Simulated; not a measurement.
# CoO (P-6m2): a series of runs

Aim: see how the results for CoO move with the level of theory and the settings. Levels: LDA+U, PBE+U. Tasks: single point.

All numbers are computed with an electronic-structure code; they aren't measurements. Logs are shortened: lines on timing, memory, paths and dates and some standing lists are left out, and cuts for length are marked.

## 1. The crystal as given

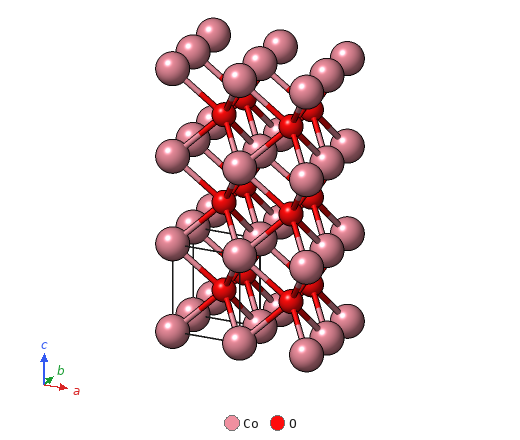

The structure, seen slightly off an axis (cobalt pink, oxygen red).

Measurements of this composition are mostly on another form, of space group No. 225.

## 2. Single point, LDA+U, collinear spin, random start

File input.yaml:

```yaml
crystal:
  lattice:
    - [2.85629923, 0.0, 0.0]
    - [-1.42814961, 2.47362769, 0.0]
    - [0.0, 0.0, 2.78760653]
  atoms:
    - { symbol: Co, position: [0.0, 0.0, 0.0], spin: -1.95 }
    - { symbol: O, position: [0.6666666667, 0.3333333333, 0.5] }
hamiltonian:
  xc: lda
  pseudopotentials: { kind: paw }
  hubbard: { sites: [{ species: Co, l: d, u_eff: 7.0 }] }
magnetization:
  spin_polarized: true
kpoints:
  mp_grid: { grid: [8, 8, 7] }
scf:
  occupations: { method: gaussian, width: 0.05 }
output:
  forces: true
  stress: true
  eigenvalues: true
```

Potentials or basis: built-in PAW.

Started as:

```sh
dft run input.yaml --threads 2 --pin off --max-ram 5632MiB --backend cpu --events-out ev --progress --plain --runs-dir out
```

The log of the run:

```text
Warning: RAYON_NUM_THREADS=2 ignored (pool sized by the plan → 2); use --threads N
Co: projections on atomic orbitals take those of the free atom [Ne] 3s2 3p6 3d7 4s2, of charge +0.00 (hamiltonian.pseudopotentials.projection_atoms); the dataset's partial waves leave at most 1.4e-6 of an orbital's norm unspanned inside its sphere
O: projections on atomic orbitals take those of the free atom [He] 2s2 2p4, of charge +0.00 (hamiltonian.pseudopotentials.projection_atoms); the dataset's partial waves leave at most 1.9e-8 of an orbital's norm unspanned inside its sphere
Engine: dft, aarch64-unknown-linux-gnu
Pseudopotentials: kind: paw
Pseudopotential: Co, paw, valence charge 17, recommended cutoff 420 eV (normal), Co.paw
Pseudopotential: O, paw, valence charge 6, recommended cutoff 420 eV (normal), O.paw
Functional definition: SPW92
  exchange = slater_x
  correlation = pw_c
Crystal: 2 atoms, lattice volume = 19.696 Å³
Basis set: ecut = 420 eV, 405 PW (Γ)
Bands: 17, of which v1, the nominal top of the filled ones, is band 12 counted from 1 (11 counted from 0)
Symmetry: 12 space group operations
Space group: P-6m2 (ITA 187), of the structure as read, at distance tolerance 2.7e-5 Å
Magnetic group: BNS 187.209 (UNI 1439), of the structure as read, at distance tolerance 2.7e-5 Å
k-points: 40 of 448 (time reversal used)
Non-local potential: Co, projectors of the file, l = 0: 3, l = 1: 2, l = 2: 3, l = 3: 1
Non-local potential: O, projectors of the file, l = 0: 2, l = 1: 2, l = 2: 1
PAW form: soft (Blöchl's): semilocal exchange-correlation on the pseudo side does not see the compensation charge
PAW frozen core: Co, regenerated for the run's functional, and the local potential with it (the file was generated under x = pbe(κ = 0.804, μ = 0.2195149727645171), c = pbe(β = 0.06672455060314922))
PAW frozen core: O, regenerated for the run's functional, and the local potential with it (the file was generated under x = pbe(κ = 0.804, μ = 0.2195149727645171), c = pbe(β = 0.06672455060314922))
PAW one-centre angular grid: Co, 590 points (default); XC on 64 Gauss nodes
PAW one-centre angular grid: O, 110 points (default); XC on 64 Gauss nodes
Initial density: superposition of atomic densities (chi_scale 0.1, normalization cell, long waves kept (reshape's long-wave potential 0.00 eV rms))
Starting moments: Σ|m| = 1.95 μB on 1 of 2 sites
Initial wavefunctions: pseudopotential atomic-orbital guess
Functional: x = slater, c = lda
SCF iter   1: F=—  HF=-5615.816477 eV  |F-HF|=—  |Δ(HF+E_count)|=         —  Δρ=4.03e-1 (↑4.03e-1 ↓2.01e-1)  dr2=5.95e1  dr2_m=2.56e0  M=-0.715 μB ∫|m|=0.722 μB  β_m=0.30  ethr=3.10e-3  ⟨swp⟩=5.6  Hψ=5975  notcnv=0
preconditioner: auto → none  [metal: Δε(μ)=0.012 eV  Ē_g=15.092 eV  σ=0.050 eV  W_gap=0.14  n_scr=8 (ndim 8)  ℏωp=32.4 eV  f_vac=0.000  D(μ)=1.79/eV (n_scr^D=20)  sad-step TF]
SCF iter   2: F=—  HF=-5612.130111 eV  |F-HF|=—  |Δ(HF+E_count)|=    3.69e0  Δρ=2.52e-1 (↑2.52e-1 ↓1.04e-1)  dr2=6.01e0  dr2_m=4.00e0  M=-3.000 μB ∫|m|=3.015 μB  β_m=1.00  ethr=3.10e-3  ⟨swp⟩=3.0  Hψ=3638  notcnv=0  defer=109
SCF iter   3: F=—  HF=-5611.298800 eV  |F-HF|=—  |Δ(HF+E_count)|=   8.31e-1  Δρ=6.97e-2 (↑6.97e-2 ↓6.36e-2)  dr2=1.74e0  dr2_m=1.95e-2  M=-3.000 μB ∫|m|=3.025 μB  β_m=1.00  ethr=3.10e-3  ⟨swp⟩=2.6  Hψ=3400  notcnv=0  defer=75
[... 55 lines left out ...]
k-points: 136 of 448 (time reversal used)
Initial wavefunctions: those read from a saved state, or passed on in memory by an earlier step or the calling program
iter 1 solved again at ethr=2.30e-12 eV; its pass at ethr=4.35e-6 eV (dr2=5.29e-10 eV) is discarded
SCF iter   1: F=—  HF=-5614.236020 eV  |F-HF|=—  |Δ(HF+E_count)|=         —  Δρ=1.32e-6 (↑7.64e-7 ↓1.32e-6)  dr2=5.29e-10  dr2_m=6.52e-11  M=-3.000 μB ∫|m|=3.005 μB  ethr=2.30e-12  ⟨swp⟩=1.0  Hψ=27535  notcnv=0
SCF iter   2: F=—  HF=-5614.236019 eV  |F-HF|=—  |Δ(HF+E_count)|=   7.85e-7  Δρ=2.25e-5 (↑1.38e-5 ↓2.25e-5)  dr2=1.09e-7  dr2_m=1.89e-8  M=-3.000 μB ∫|m|=3.005 μB  ethr=4.35e-6  ⟨swp⟩=1.0  Hψ=19976  notcnv=0
SCF iter   3: F=-5614.236020 eV  HF=-5614.236020 eV  |F-HF|=1.55e-9  |Δ(HF+E_count)|=   3.47e-7  Δρ=2.73e-6 (↑1.83e-6 ↓2.73e-6)  dr2=1.84e-9  dr2_m=6.98e-11  M=-3.000 μB ∫|m|=3.005 μB  ethr=4.35e-10  ⟨swp⟩=1.0  Hψ=12538  notcnv=0
an SCF along what the orbitals of the run's state read of its open shells (or to have them read: on a GPU, or by another smearing), with 10 of the crystal's symmetry operations given up (136 k-points in place of 40), reached no lower state that the run goes on to. This is no proof of a minimum
SCF converged after 2 iterations
Stability not told: the lowest value that the SCF's own minimisation read on its close, 1.2e-1 (residual 4.1e-4), is positive but too near zero to vouch for directions that it does not look along: no lower mode is shown, and none is ruled out
Magnetization: -3.0000 μB (10.0000 up, 13.0000 down)
Absolute magnetization: 3.0032 μB (∫|ρ↑−ρ↓|, with the PAW one-centre terms)
Spin contamination: 0.0038 ħ² per cell (⟨S²⟩ above its minimum at these occupations)
Per-site moments (μB) at R_I (Å): [(-2.6345000350616514, 0.890672355643201), (-0.18657424177401594, 0.890672355643201)]
Free energy (F): -5614.236020 eV
Harris-Foulkes:  -5614.236020 eV  (|F-HF|=3.88e-10)
Internal energy: -5614.236020 eV  (E = F + TS)
E sigma→0 (E₀):  -5614.236020 eV
Fermi energy:    13.025975 eV
--- Per-component energies (eV) ---
  E_band       = -346.453830
  E_kinetic    = 614.876468
  E_local      = -3480.312116  (includes V_loc(G=0)·N_el)
  E_nonlocal   = 518.792647
  E_hartree    = 1420.453650
  E_xc         = -225.600336
  E_vxc        = -291.944800  (∫ρ·V_xc dr)
  E_hubbard    = 0.980552  (on-site DFT+U / exact-exchange correction)
  E_vhub       = -23.317211  (the Hubbard potential's part of the band-sum identity)
  E_paw        = -1600.618406  (= ΣΔE_a)
  E_vpaw       = -525.459121  (= ΣTr[D̂ρ^β])
  E_aug_tail   = 0.002401  (compensation charges beyond the density's cutoff)
  E_ewald      = -2863.326052
  E_core_change = 0.515172  (= ΣΔE_core)
  E_smearing   = -0.000000  (= −TS)
  E_closure    = 0.000000  (closes the sum)
  Σ components = -5614.236020   (vs F -5614.236020, Δ=0.00e0)
--- Forces (eV/Å), atoms counted from 1 ---
  atom   1  Co    -0.24972598    -0.14417936     0.00000000
  atom   2  O      0.24973424     0.14418413     0.00000000
  max |Σ_I F_I| component: 8.26e-6 eV/Å
--- Stress (GPa, compression-positive) ---
       -0.570574      -1.444482       0.000000
       -1.444482       1.097369       0.000000
        0.000000       0.000000     -20.249164
  P = ⅓ Tr σ = -6.5741 GPa (-65.741 kbar)
--- Band table (eV; the first three rows and the last of 168) ---
  k-point 0 ↑: bands = ["-80.6098", "-44.3990", "-44.3515", "-44.2118", "-5.8354", "7.1227", "7.3563", "10.4702", "10.7277", "12.5739", "14.1384", "15.7595", "15.7753", "16.1071", "27.7181", "29.4061", "29.4568"]
  k-point 1 ↑: bands = ["-80.6091", "-44.3981", "-44.3507", "-44.2229", "-5.6567", "6.8637", "7.4800", "9.8109", "10.8083", "12.3056", "15.2172", "15.4578", "15.8535", "16.2614", "26.7315", "29.8899", "29.9328"]
  k-point 2 ↑: bands = ["-80.6080", "-44.3961", "-44.3486", "-44.2472", "-5.2155", "5.8260", "7.7960", "9.5786", "10.9902", "11.7222", "15.1406", "15.9651", "16.2346", "17.0855", "24.2612", "31.2985", "31.3264"]
  k-point 83 ↓: bands = ["-83.7273", "-47.5222", "-47.3811", "-47.2817", "-4.6955", "3.9983", "4.9480", "5.3836", "7.2342", "7.3541", "8.3802", "9.2622", "12.1476", "17.5088", "22.8761", "24.7402", "26.6020"]
Occupation matrices written to <dir>
```

occupation_matrices:

```text
# The occupation matrices of the corrected shells as a run of the program 0.0.0 ended. An entry of
# hamiltonian.hubbard.sites starts from them by `starting_ns: <path of this file>`, where that key's refused
# combinations let it.
# Free energy -5614.236020 eV.
[... 24 lines left out ...]
  site0_d_down:
    matrix:
      - [0.9962553403345744, -6.394082312233262e-17, -8.75323847692594e-17, -4.058069728244925e-5, -7.028782917174121e-5]
      - [-6.391371806802049e-17, 0.9979397636952487, -1.4790144444015707e-6, -1.1083595521411971e-16, -1.5115133537163539e-16]
      - [-8.752052630799784e-17, -1.4790144444072628e-6, 0.9979414715140321, 1.5121909800741573e-16, -1.104802013762729e-16]
      - [-4.058069728244925e-5, -1.1083256708233069e-16, 1.5117844042594752e-16, 0.9957837027965877, 0.0005582932895758863]
      - [-7.028782917174124e-5, -1.5113778284447932e-16, -1.104802013762729e-16, 0.0005582932895759047, 0.996428364352616]
```

Run time: 38 s. Hardware: 2 threads of Arm Neoverse V1, shared host; peak memory 0.55 GiB.

Results:

```yaml
Free_energy: -5614.2360 eV
Pressure: -6.6 GPa
Largest_force: 0.288 eV/Å
Band_gap_on_the_k_mesh: 0.90 eV, direct
Net_moment: -3.00 μB per cell
Absolute_moment: 3.00 μB per cell
Site_moments: Co -2.63; O -0.19 μB
```

Forces on the atoms (eV/Å):
```
Co  -0.250 -0.144  0.000
O    0.250  0.144  0.000
```

Stress tensor (GPa, compression positive):
```
 -0.57  -1.44   0.00
 -1.44   1.10   0.00
  0.00   0.00 -20.25
```

Levels at points of the mesh, in eV from the valence-band top:
Spin up:
| k point | band 7 | band 8 | band 9 | band 10 | band 11 | band 12 | band 13 | band 14 |
| --- | --- | --- | --- | --- | --- | --- | --- | --- |
| (0.00, 0.00, 0.00) | -5.22 | -2.10 | -1.85 | 0.00 | 1.56 | 3.19 | 3.20 | 3.53 |
| (0.00, -0.50, 0.00) | -5.05 | -2.57 | -2.32 | -2.02 | 3.01 | 3.41 | 4.01 | 6.18 |
| (-0.50, 0.00, 0.00) | -3.87 | -3.57 | -2.32 | -1.81 | 2.59 | 3.02 | 4.00 | 6.23 |
Spin down:
```
            k point  band 10  band 11  band 12  band 13  band 14  band 15  band 16  band 17
 (0.00, 0.00, 0.00)    -6.31    -2.46    -0.82    -0.65     0.90    14.63    16.10    16.15
(0.00, -0.50, 0.00)    -6.08    -3.98    -2.37    -0.60     5.55     8.90    14.79    16.67
(-0.50, 0.00, 0.00)    -5.48    -4.22    -2.31    -0.61     5.54     8.87    14.71    16.74
```

Eigenvalues of the final occupation matrices:
```
  site  spin  trace               eigenvalues
site 1     1   2.24  0.06 0.10 0.11 0.99 0.99
site 1     2   4.98  1.00 1.00 1.00 1.00 1.00
```

Caveat: the magnetic or orbital state may not be the lowest; odd divisions of the mesh miss points on the zone boundary, where band edges often lie, so the gap on the mesh can be too wide; the pressure holds a Pulay correction of +0.9 GPa for the finite cutoff; a cell with one magnetic atom can't hold antiferromagnetic order, which such compounds often take. The state reached can hang on the start; a lower one may exist.

## 3. Single point, PBE+U, collinear spin, program default start

input.yaml, as its differences from that of step 2:

```diff
@@ -6,8 +6,8 @@
   atoms:
-    - { symbol: Co, position: [0.0, 0.0, 0.0], spin: -1.95 }
+    - { symbol: Co, position: [0.0, 0.0, 0.0] }
     - { symbol: O, position: [0.6666666667, 0.3333333333, 0.5] }
 hamiltonian:
-  xc: lda
+  xc: pbe
   pseudopotentials: { kind: paw }
-  hubbard: { sites: [{ species: Co, l: d, u_eff: 7.0 }] }
+  hubbard: { sites: [{ species: Co, l: d, u_eff: 4.0 }] }
 magnetization:
```

Potentials or basis: built-in PAW.

Started as:

```sh
dft run input.yaml --threads 2 --pin off --max-ram 5632MiB --backend cpu --events-out ev --progress --plain --runs-dir out
```

The log of the run:

```text
Warning: RAYON_NUM_THREADS=2 ignored (pool sized by the plan → 2); use --threads N
Co: projections on atomic orbitals take those of the free atom [Ne] 3s2 3p6 3d7 4s2, of charge +0.00 (hamiltonian.pseudopotentials.projection_atoms); the dataset's partial waves leave at most 1.4e-6 of an orbital's norm unspanned inside its sphere
O: projections on atomic orbitals take those of the free atom [He] 2s2 2p4, of charge +0.00 (hamiltonian.pseudopotentials.projection_atoms); the dataset's partial waves leave at most 1.9e-8 of an orbital's norm unspanned inside its sphere
band count auto-derived: 17 (N_el = 23.0; filled up to band 12; 16 by the electrons, moments and atoms)
[... 4 set-up lines as earlier in the session ...]
Functional definition: PBE
  parameter kappa = 0.804
  parameter beta = 0.06672455060314922
  exchange = pbe_x(kappa = kappa, mu = beta*pi^2/3)
  correlation = pbe_c(beta = beta)
Crystal: 2 atoms, lattice volume = 19.696 Å³
Basis set: ecut = 420 eV, 405 PW (Γ), exchange–correlation on 40×40×40 points (8 copies of the dense FFT grid, shifted against one another)
Bands: 17, of which v1, the nominal top of the filled ones, is band 12 counted from 1 (11 counted from 0)
[... 2 set-up lines as earlier in the session ...]
k-points: 40 of 448 (time reversal used)
[... 4 set-up lines as earlier in the session ...]
[... 72 lines left out ...]
Harris-Foulkes:  -5690.904747 eV  (|F-HF|=6.55e-11)
Internal energy: -5690.904747 eV  (E = F + TS)
E sigma→0 (E₀):  -5690.904747 eV
Fermi energy:    13.522132 eV
--- Per-component energies (eV) ---
  E_band       = -330.427556
  E_kinetic    = 616.445073
  E_local      = -3480.075945  (includes V_loc(G=0)·N_el)
  E_nonlocal   = 513.263767
  E_hartree    = 1426.893989
  E_xc         = -228.737515
  E_vxc        = -293.904723  (∫ρ·V_xc dr)
  E_hubbard    = 0.683220  (on-site DFT+U / exact-exchange correction)
  E_vhub       = -13.157999  (the Hubbard potential's part of the band-sum identity)
  E_paw        = -1676.053683  (= ΣΔE_a)
  E_vpaw       = -526.789354  (= ΣTr[D̂ρ^β])
  E_aug_tail   = 0.002398  (compensation charges beyond the density's cutoff)
  E_ewald      = -2863.326052
  E_smearing   = -0.000000  (= −TS)
  E_closure    = -0.000000  (closes the sum)
  Σ components = -5690.904747   (vs F -5690.904747, Δ=0.00e0)
--- Forces (eV/Å), atoms counted from 1 ---
  atom   1  Co    -0.26104334    -0.15071344     0.00000000
  atom   2  O      0.26103561     0.15070898     0.00000000
  max |Σ_I F_I| component: 7.73e-6 eV/Å
--- Stress (GPa, compression-positive) ---
        9.759022      -1.403735       0.000000
       -1.403735      11.379916       0.000000
        0.000000       0.000000      -5.248889
  P = ⅓ Tr σ = 5.2967 GPa (52.967 kbar)
--- Band table (eV; the first three rows and the last of 168) ---
  k-point 0 ↑: bands = ["-83.9775", "-47.3388", "-47.2194", "-47.1006", "-6.1645", "6.7175", "7.4966", "7.5799", "8.1484", "8.1992", "10.4006", "12.1196", "12.4018", "13.8850", "27.8220", "29.2661", "29.3464"]
  k-point 1 ↑: bands = ["-83.9768", "-47.3380", "-47.2187", "-47.1097", "-5.9960", "6.7942", "7.1886", "7.6003", "7.9973", "8.1384", "9.7355", "12.1590", "12.4047", "15.0101", "26.6888", "29.7298", "29.8053"]
  k-point 2 ↑: bands = ["-83.9755", "-47.3364", "-47.2170", "-47.1297", "-5.5823", "6.0211", "6.9880", "7.5025", "7.6774", "8.1822", "9.5570", "12.2073", "12.3683", "16.9273", "24.1508", "31.0879", "31.1501"]
  k-point 83 ↓: bands = ["-80.7047", "-44.1492", "-44.0643", "-43.9623", "-3.9844", "7.7485", "8.0440", "10.1621", "11.0387", "11.0958", "14.3203", "15.6362", "16.7485", "19.6270", "24.2096", "26.0545", "27.8274"]
Occupation matrices written to <dir>
```

It took 39 s on 2 threads of Arm Neoverse V1, shared host; peak memory 0.54 GiB.

What came out:

```
Free energy            : -5690.9047 eV
Pressure               : 5.3 GPa
Largest force          : 0.301 eV/Å
Band gap on the k mesh : 0.73 eV, direct
Net moment             : 3.00 μB per cell
Absolute moment        : 3.01 μB per cell
Site moments           : Co +2.60; O +0.23 μB
```

Forces on the atoms (eV/Å):
```
Co  -0.261 -0.151  0.000
O    0.261  0.151  0.000
```

Eigenvalues of the final occupation matrices:
```tsv
site	spin	trace	eigenvalues
site 1	1	4.98	0.99 1.00 1.00 1.00 1.00
site 1	2	2.28	0.07 0.12 0.13 0.98 0.98
```

Caveat: the magnetic or orbital state may not be the lowest; odd divisions of the mesh miss points on the zone boundary, where band edges often lie, so the gap on the mesh can be too wide; the pressure holds a Pulay correction of +0.7 GPa for the finite cutoff; a cell with one magnetic atom can't hold antiferromagnetic order, which such compounds often take. A k mesh can miss the band edges.

## 4. Single point, LDA+U, collinear spin, program default start

input.yaml, as its differences from that of step 3:

```diff
@@ -9,7 +9,9 @@
 hamiltonian:
-  xc: pbe
+  xc: lda
   pseudopotentials: { kind: paw }
-  hubbard: { sites: [{ species: Co, l: d, u_eff: 4.0 }] }
+  hubbard: { sites: [{ species: Co, l: d, u_eff: 6.0 }] }
 magnetization:
   spin_polarized: true
+  initial_magnetization: 0.0
+  spin_locking: { lock_magnetization: hard }
 kpoints:
```

Started as:

```sh
dft run input.yaml --threads 2 --pin off --max-ram 5632MiB --backend cpu --events-out ev --progress --plain --runs-dir out
```

Wall time 2.9 min (2 threads of Arm Neoverse V1, shared host); peak memory 0.72 GiB.

The run converged. Its results:

| Property | Result |
| --- | --- |
| Free energy | -5612.5487 eV |
| Pressure | -15.6 GPa |
| Largest force | 0.243 eV/Å |
| Net moment | 0.00 μB per cell |
| Absolute moment | 1.09 μB per cell |

Forces in eV/Å, atoms in the order of the input:
```
Co   0.177 -0.167  0.000
O   -0.177  0.167  0.000
```

Stress tensor (GPa, compression positive):
```
 -9.23  -0.04   0.00
 -0.04 -14.62   0.00
  0.00   0.00 -23.09
```

Eigenvalues of the final occupation matrices:
| site | spin | trace | eigenvalues |
| --- | --- | --- | --- |
| site 1 | 1 | 3.76 | 0.09 0.72 0.98 0.98 0.99 |
| site 1 | 2 | 3.76 | 0.09 0.72 0.98 0.98 0.99 |

Caveat: the magnetic or orbital state may not be the lowest; the pressure holds a Pulay correction of +0.9 GPa for the finite cutoff; the total moment is fixed, so each spin has its own Fermi level; the thresholds are loose for stress. The state reached can hang on the start; a lower one may exist.

(Part 1 of 2 ends here.)
